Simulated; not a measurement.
```
CELL_PARAMETERS angstrom
4.53385 0.00000 0.00000
0.00000 4.53385 0.00000
0.00000 0.00000 4.53385
ATOMIC_POSITIONS crystal
Al 0.00000 0.50000 0.50000
Al 0.50000 0.00000 0.50000
Al 0.50000 0.50000 0.00000
Ru 0.00000 0.00000 0.00000
Ru 0.50000 0.50000 0.50000
```

Space group Pm-3m; a structure generated by program, which may or may not match a known phase; spin-polarised.

Computed with DFT PBE, scalar-relativistic, plane waves, PAW.

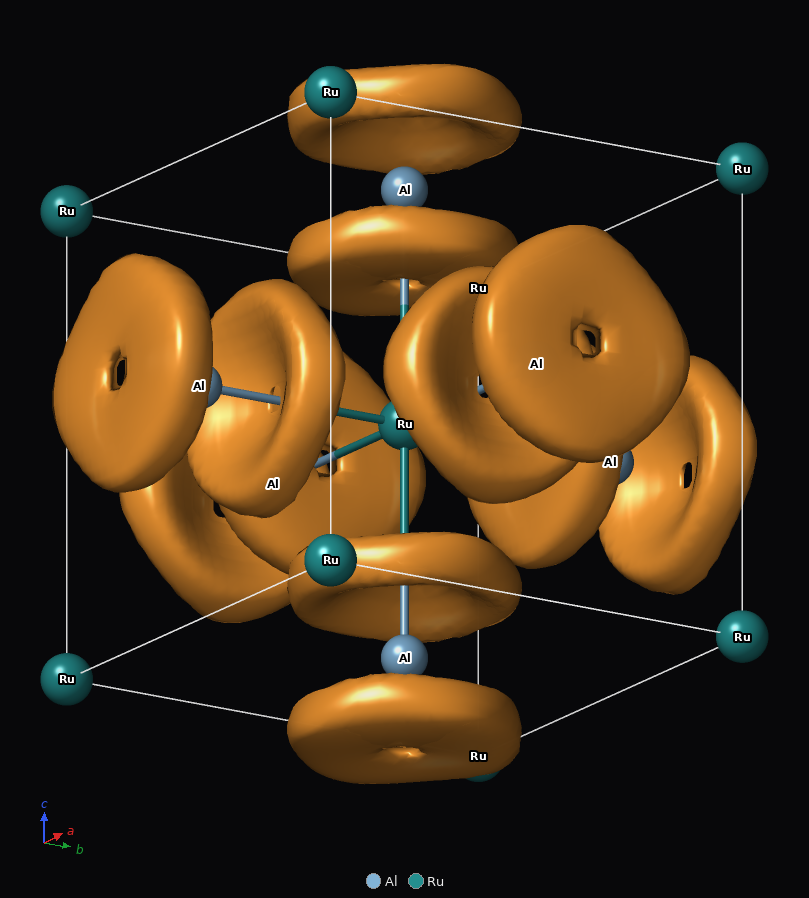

Al₃Ru₂. Isosurface of the ELF at 0.55 (orange), seen at an oblique angle. Core shells and regions of very low density are left out. Sticks mark near contacts.

Core electrons are frozen (PAW), and the valence fields are smoothed inside the atomic spheres.

### Identify the bonds, lone pairs and shells in this picture.

At this value the surface marks out six lobes of the valence shell of Al pointing towards Ru (polar bonds), counted in one cell of 5 atoms. Any copies at cell faces, edges or corners count once. Profiles from the grid: Al–Ru (2.27 Å): the ELF is about 0.40 at the midpoint.

The PBE cell relaxation behind this (5 atoms in its input) took 52 s of wall time on one thread of Intel Xeon at 2.7 GHz, with a peak memory of 0.49 GiB. The command was `dft run input.yaml --threads 1 --pin off --max-ram 2560MiB --backend cpu --events-out ev --progress --plain --runs-dir out`. The host was shared, so the time is rough. The program was a development build.
